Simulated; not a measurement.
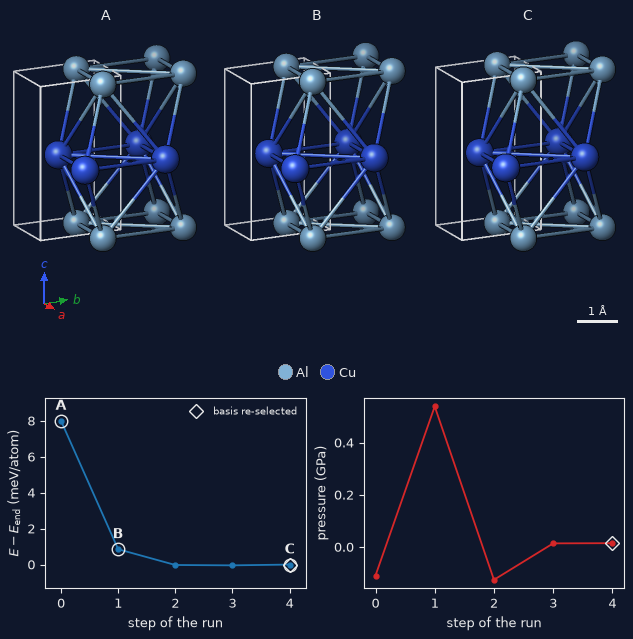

Frames of a relaxation of a crystal of AlCu (a generated structure, set up in P-6m2), marked on the history of the run. The picture is a ball-and-stick view of the cell of the calculation, repeated 2 × 2 × 1 with one cell outlined, seen slightly off an axis.

Level of theory: DFT PBE, scalar-relativistic, plane waves, PAW.

The input:
```yaml
crystal:
  lattice:
    - [2.8402598283, 0.0, 0.0]
    - [-1.4201299142, 2.4597371647, 0.0]
    - [0.0, 0.0, 3.9651496247]
  atoms:
    - { symbol: Al, position: [0.3333333333, 0.6666666667, 0.0] }
    - { symbol: Cu, position: [0.6666666667, 0.3333333333, 0.5] }
basis:
  ecutwfc: 420
kpoints:
  mp_grid: { grid: [24, 24, 14] }
hamiltonian:
  xc: pbe
scf:
  occupations: { method: gaussian, width: 0.1 }
output:
  forces: true
  stress: true
  eigenvalues: true
relax:
  adjacent_minimum: "off"
  f_tol: 0.01
  max_steps: 80
  cell: { stress_tol: 0.05 }
```

Command:
```bash
dft run input.yaml --threads 1 --pin off --max-ram 2560MiB --backend cpu --events-out ev --progress --plain --runs-dir out
```

Describe the path.

The atoms keep their places relative to the cell (all moves are under 0.005 Å). Cell: a = b 2.840 → 2.792 Å (−1.7 %), c 3.965 → 4.071 Å (+2.7 %). Volume −0.8 %. Among the contacts that change: Al1–Al1 2.840 → 2.792 Å, Cu2–Cu2 2.840 → 2.792 Å, Al1–Cu2 2.573 → 2.596 Å. The space group stays P-6m2 (No. 187). After 3 accepted moves (4 points after the start) the energy has fallen by 8.0 meV per atom. All forces vanish by symmetry, so only the cell relaxes. Pressure: −0.11 GPa at the start and 0.01 GPa at the end. At 1 point the geometry stayed and the basis and grid were re-selected for the new cell (energy shift of less than 0.05 meV per atom at most each time). Energy changes below include the shifts from bases selected anew. From step 0 to 1: volume −1.1 %, energy −7.1 meV per atom. From step 1 to 4: volume +0.3 %, energy −0.9 meV per atom.

Timing: the PBE cell relaxation behind this (2 atoms in its input) took 87 s on one thread of Intel Xeon at 2.7 GHz, with a peak memory of 0.56 GiB. The host was shared, and the program was a development build.
